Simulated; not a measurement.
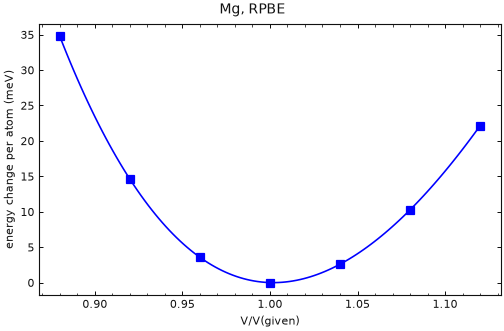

Calculation: plane-wave DFT, scalar-relativistic PAW made under PBE with cores redone for the functional, no dispersion; the given relaxed cell is scaled uniformly, energy at zero smearing counts from the unscaled cell, pressure at the given Fermi-Dirac smearing is positive in compression. Level: RPBE, no spin polarisation.

```tsv
setting	value
wave cutoff	420 eV
smearing width	0.1 eV
k mesh	12×12×12
```

Cell as given: a = 3.054 Å, b = 3.054 Å, c = 3.054 Å, α = 90.00°, β = 90.00°, γ = 90.00°; 1 atom.

Figure. Energy change per atom against V/V(given) for Mg, space group Pm-3m (No. 221).

V(given) is 28.49 Å³/atom.

A third-order Birch–Murnaghan fit gives V0 = 28.55 Å³/atom, B0 = 21.4 GPa and B′ = 3.8. The energy change per atom is 34.73 meV at V/V(given) 0.88 and 22.13 meV at 1.12; the lowest computed point is at V/V(given) 1.00 (0.00 meV), in a single well.

One of the inputs:
```
crystal:
  lattice:
    - [3.0130774301, 0.0, 0.0]
    - [0.0, 3.0130774301, 0.0]
    - [0.0, 0.0, 3.0130774301]
  atoms:
    - { symbol: Mg, position: [0.0, 0.0, 0.0] }
hamiltonian:
  xc: rpbe
  pseudopotentials:
    kind: paw
    paw:
      Mg: "pseudopotentials/Mg.paw"
basis:
  ecutwfc: 420
  fft_grid_basis: typed
kpoints:
  mp_grid: { grid: [12, 12, 12], shift: [0, 0, 0] }
magnetization:
  spin_polarized: false
scf:
  occupations: { method: fermi_dirac, width: 0.1 }
  lower_state_search: "off"
output:
  stress: true
```

Timing: 7 timed runs behind this (RPBE equation of state) took 0.67 to 0.88 s of wall time each (median 0.79 s), on 2 threads of Arm Neoverse V1. The hosts were shared, and the program was a development build.
